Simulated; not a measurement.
# What a change does: band-structure calculation on PtS$_{2}$

System: PtS$_{2}$ (P-3m1, 3 atoms in the cell).
Method of run 1: DFT, PBE, plane waves, PAW, no spin polarisation.

The structure was built on a prototype by a generator. The geometry comes from this level: r2scan-rvv10. Text and figures count atoms from 1; the logs count them from 0 in places.

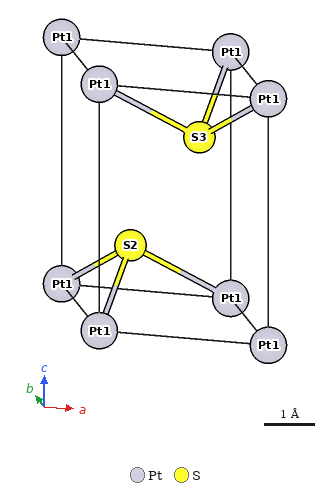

Fig. 1: The structure as given in the input (ball-and-stick view of the cell of the calculation, seen slightly off an axis; atoms are numbered from 1 in the order of the input). Near neighbours in the crystal (not all of them lie inside the picture): Pt has 6 S at 2.39 Å; S has 3 Pt at 2.39 Å.

## Input, run 1
```yaml
crystal:
  lattice:
    - [3.5526415794, 0.0, 0.0]
    - [-1.7763207897, 3.0766778583, 0.0]
    - [0.0, 0.0, 5.1227110512]
  atoms:
    - { symbol: Pt, position: [0.0, 0.0, 0.0] }
    - { symbol: S, position: [0.3333333333, 0.6666666667, 0.2392599769] }
    - { symbol: S, position: [0.6666666667, 0.3333333333, 0.7607400231] }
kpoints:
  mp_grid: { grid: [12, 12, 6] }
  band_path:
    path:
      - [0.0, 0.0, 0.0]
      - [0.5, 0.0, 0.0]
      - [0.3333333333, 0.3333333333, 0.0]
      - [0.0, 0.0, 0.5]
      - [0.5, 0.0, 0.5]
      - [0.3333333333, 0.3333333333, 0.5]
      - [0.0, 0.169271, 0.1875]
      - [0.0, 0.28125, 0.299479]
      - [0.0, 0.25, 0.3333333333]
    npoints: 1
hamiltonian:
  xc: pbe
scf:
  occupations: { method: fixed }
  n_extra_bands: 4
output:
  forces: true
  stress: true
  eigenvalues: true
```

Launched with:
```bash
dft run input.yaml --threads 2 --pin off --max-ram 2764MiB --backend cpu --events-out ev --progress --plain --runs-dir out
```

Hardware: 2 threads of Intel Xeon (Granite Rapids), 16 GiB of memory available, shared host.

## Output, shortened to warnings, some set-up lines, iterations and results (run 1)
```
Basis set: ecut = 420 eV, 1079 PW (Γ), exchange–correlation on 48×48×72 points (8 copies of the dense FFT grid, shifted against one another)
Symmetry: 12 space group operations
k-points: 100 of 864
Initial density: superposition of atomic densities (neutral atoms: chi_scale 0, normalization atom), corrected by the library's trained network
[...]
SCF iter   1: F=—  HF=-14328.189559 eV  |F-HF|=—  |Δ(HF+E_count)|=         —  Δρ=2.96e-3  dr2=3.05e-3  ethr=1.77e-3  ⟨swp⟩=4.9  Hψ=8394  notcnv=0  defer=200
SCF iter   2: F=—  HF=-14328.190213 eV  |F-HF|=—  |Δ(HF+E_count)|=   6.53e-4  Δρ=1.54e-3  dr2=1.17e-3  ethr=1.02e-5  ⟨swp⟩=2.0  Hψ=3989  notcnv=0  defer=200
SCF iter   3: F=—  HF=-14328.190458 eV  |F-HF|=—  |Δ(HF+E_count)|=   2.46e-4  Δρ=5.90e-4  dr2=2.43e-4  ethr=3.91e-6  ⟨swp⟩=2.0  Hψ=2966  notcnv=0  defer=200
SCF iter   4: F=—  HF=-14328.190429 eV  |F-HF|=—  |Δ(HF+E_count)|=   2.91e-5  Δρ=1.73e-4  dr2=1.27e-5  ethr=8.09e-7  ⟨swp⟩=3.0  Hψ=3048  notcnv=0  defer=128
SCF iter   5: F=—  HF=-14328.190349 eV  |F-HF|=—  |Δ(HF+E_count)|=   8.03e-5  Δρ=4.86e-5  dr2=2.42e-6  ethr=4.25e-8  ⟨swp⟩=2.0  Hψ=2854  notcnv=0  defer=1
SCF iter   6: F=—  HF=-14328.190350 eV  |F-HF|=—  |Δ(HF+E_count)|=   1.24e-6  Δρ=2.10e-5  dr2=3.37e-7  ethr=8.07e-9  ⟨swp⟩=2.0  Hψ=2838  notcnv=0  defer=3
SCF iter   7: F=-14328.190350 eV  HF=-14328.190350 eV  |F-HF|=9.20e-9  |Δ(HF+E_count)|=   1.45e-7  Δρ=3.10e-6  dr2=4.78e-9  ethr=3.33e-10  ⟨swp⟩=7.1  Hψ=9567  notcnv=0
SCF 1 converged in 7 iterations: F = -14328.190350 eV  dr2 = 4.78e-9
NSCF: frozen V_eff on 9 k-points
SCF converged after 7 iterations
Free energy (F): -14328.190350 eV
Harris-Foulkes:  -14328.190350 eV  (|F-HF|=9.20e-9)
Internal energy: -14328.190350 eV  (E = F + TS)
E sigma→0 (E₀):  -14328.190350 eV
Fermi energy:    10.592815 eV
--- Per-component energies (eV) ---
  E_band       = -325.765343
  E_kinetic    = 850.640439
  E_local      = -3111.729129  (includes V_loc(G=0)·N_el)
  E_nonlocal   = 255.271409
  E_hartree    = 1227.879114
  E_xc         = -456.174710
  E_vxc        = -478.006781  (∫ρ·V_xc dr)
  E_paw        = -10653.893248  (= ΣΔE_a)
  E_vpaw       = -297.697409  (= ΣTr[D̂ρ^β])
  E_aug_tail   = 0.000189  (compensation charges beyond the density's cutoff)
  E_ewald      = -2440.184414
  E_smearing   = -0.000000  (= −TS)
  E_closure    = 0.000000  (closes the sum)
  Σ components = -14328.190350   (vs F -14328.190350, Δ=0.00e0)
--- Forces (eV/Å), atoms counted from 1 ---
  atom   1  Pt    -0.00000000     0.00000000     0.00000000
  atom   2  S     -0.00000000     0.00000000     0.06587060
  atom   3  S      0.00000000    -0.00000000    -0.06587060
  max |Σ_I F_I| component: 1.39e-17 eV/Å
--- Stress (GPa, compression-positive) ---
        4.155459      -0.000000      -0.000000
       -0.000000       4.155459       0.000000
       -0.000000       0.000000       2.626099
  P = ⅓ Tr σ = 3.6457 GPa (36.457 kbar)
```

Run 2 used a changed input.

## The two runs side by side

```csv
quantity,run 1,run 2
outcome,converged,converged
free energy per atom (eV),−4776.0635,−4783.2493
gap on the mesh (eV),0.71,0.87
pressure (GPa),3.65,1.30
largest force (eV/Å),0.066,0.044
SCF iterations,7,6
irreducible k-points,100,100
plane waves at Γ,1079,1459
wall time (shared host),2 s,4.5 s
```

Which change of the input explains these differences?

The change (lines with − go, lines with + come):
```diff
-  xc: pbe
+  xc: r2scan
```

The total energies belong to different methods, so their difference says nothing on which is more stable or more accurate. The gap on the mesh goes from 0.71 to 0.87 eV. The pressure goes from 3.65 to 1.30 GPa. The largest force goes from 0.066 to 0.044 eV/Å. The functional changes from PBE to r2SCAN. The SCF takes 6 iterations against 7. The default cutoff goes from 420 to 500 eV with the change. The plane waves at Γ go from 1079 to 1459. On the same kind of shared host run 2 took about 2.2 times as long.

## Output, shortened to warnings, some set-up lines, iterations and results (run 2)
```
Basis set: ecut = 500 eV, 1459 PW (Γ), exchange–correlation on 108×108×160 points (64 copies of the dense FFT grid, shifted against one another)
Symmetry: 12 space group operations
k-points: 100 of 864
Initial density: superposition of atomic densities (neutral atoms: chi_scale 0, normalization atom), corrected by the library's trained network
[...]
SCF iter   1: F=—  HF=-14349.712660 eV  |F-HF|=—  |Δ(HF+E_count)|=         —  Δρ=8.63e-3  dr2=3.83e-2  dr2_τ=8.48e-2  ethr=1.77e-3  ⟨swp⟩=5.0  Hψ=8459  notcnv=0  defer=200
SCF iter   2: F=—  HF=-14349.746574 eV  |F-HF|=—  |Δ(HF+E_count)|=   3.39e-2  Δρ=5.09e-3  dr2=5.34e-3  dr2_τ=2.32e-3  ethr=1.28e-4  ⟨swp⟩=2.2  Hψ=3830  notcnv=0  defer=200
SCF iter   3: F=—  HF=-14349.747349 eV  |F-HF|=—  |Δ(HF+E_count)|=   7.74e-4  Δρ=2.81e-3  dr2=1.47e-3  dr2_τ=1.01e-4  ethr=1.78e-5  ⟨swp⟩=2.0  Hψ=2100  notcnv=0  defer=200
SCF iter   4: F=—  HF=-14349.747808 eV  |F-HF|=—  |Δ(HF+E_count)|=   4.60e-4  Δρ=2.67e-4  dr2=2.48e-5  dr2_τ=2.28e-6  ethr=4.89e-6  ⟨swp⟩=3.0  Hψ=3200  notcnv=0  defer=200
SCF iter   5: F=—  HF=-14349.747818 eV  |F-HF|=—  |Δ(HF+E_count)|=   9.78e-6  Δρ=5.99e-5  dr2=2.26e-6  dr2_τ=2.18e-7  ethr=8.26e-8  ⟨swp⟩=2.7  Hψ=3441  notcnv=0  defer=3
SCF iter   6: F=-14349.747819 eV  HF=-14349.747819 eV  |F-HF|=4.75e-8  |Δ(HF+E_count)|=   8.26e-7  Δρ=1.16e-5  dr2=6.87e-8  dr2_τ=4.93e-9  ethr=3.33e-10  ⟨swp⟩=5.6  Hψ=10873  …
SCF 1 converged in 6 iterations: F = -14349.747819 eV  dr2 = 6.87e-8
NSCF: frozen V_eff on 9 k-points
SCF converged after 6 iterations
Free energy (F): -14349.747819 eV
Harris-Foulkes:  -14349.747819 eV  (|F-HF|=4.75e-8)
Internal energy: -14349.747819 eV  (E = F + TS)
E sigma→0 (E₀):  -14349.747819 eV
Fermi energy:    10.365665 eV
--- Per-component energies (eV) ---
  E_band       = -351.130002
  E_kinetic    = 849.643512
  E_local      = -3113.564120  (includes V_loc(G=0)·N_el)
  E_nonlocal   = 256.732430
  E_hartree    = 1229.469274
  E_xc         = -433.492690
  E_vxc        = -526.538007  (∫ρ·V_xc dr)
  E_paw        = -10697.900943  (= ΣΔE_a)
  E_vpaw       = -306.781342  (= ΣTr[D̂ρ^β])
  E_aug_tail   = 0.000159  (compensation charges beyond the density's cutoff)
  E_vtau       = 30.438474  (kinetic-family band-sum trace: ∫τ·v_τ [+ j·A + Jᵃ·Aᵃ] dr)
  E_ewald      = -2440.184414
  E_core_change = -0.451028  (= ΣΔE_core)
  E_smearing   = -0.000000  (= −TS)
  E_closure    = 0.000000  (closes the sum)
  Σ components = -14349.747819   (vs F -14349.747819, Δ=0.00e0)
--- Forces (eV/Å), atoms counted from 1 ---
  atom   1  Pt    -0.00000000     0.00000000     0.00000000
  atom   2  S     -0.00000000     0.00000000    -0.04422792
  atom   3  S      0.00000000    -0.00000000     0.04422792
  max |Σ_I F_I| component: 2.31e-18 eV/Å
--- Stress (GPa, compression-positive) ---
        1.273885      -0.000000       0.000000
        0.000000       1.273885       0.000000
        0.000000       0.000000       1.345681
  P = ⅓ Tr σ = 1.2978 GPa (12.978 kbar)
```

For both runs: Spin–orbit coupling is left out, which matters for Pt.
